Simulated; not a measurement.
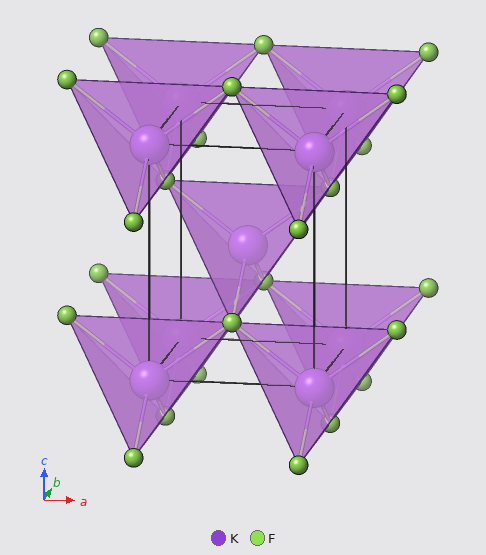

The figure gives a polyhedral picture of the atoms, viewed slightly off an axis. The parallelepiped is the conventional unit cell. A few atoms beyond the faces are included.

KF, space group Imm2 (No. 44), a = 4.051 Å, b = 4.252 Å, c = 5.871 Å, α = 90.00°, β = 90.00°, γ = 90.00°. The structure was taken from a structure type filled with these elements by a generator (whether the compound takes this form wasn't checked). The cell was then strained or its atoms displaced on purpose. It went into a calculation with the program.

This one geometry was computed with an electronic-structure code (DFT, plane waves, PAW) at three levels of theory: r2SCAN, PBE and HSE06. It was relaxed with r2SCAN and then strained.

**How does the band gap change with the level of theory?**

PBE: a gap of 5.16 eV, indirect; r2SCAN: a gap of 5.74 eV, indirect; HSE06: a gap of 7.03 eV, indirect.

**Collect the results in a table.**

| level | cutoff (eV) | k-mesh of the run's cell | gap (eV) | pressure (GPa) |
| --- | --- | --- | --- | --- |
| r2SCAN | 500 | 8×8×8 | 5.74 | 0.0 |
| PBE | 420 | 8×8×8 | 5.16 | 0.9 |
| HSE06 | 420 | 6×6×6 | 7.03 | 0.4 |

Gaps are taken on the k-mesh, the band path or extra points of each run.

Wall times with 2 atoms in the input: PBE single point, 1.8 s; r2SCAN single point, 4.7 s; HSE06 single point, 35 s. They ran on 4 threads (processor not recorded). This isn't a like-for-like benchmark. The program was a development build.
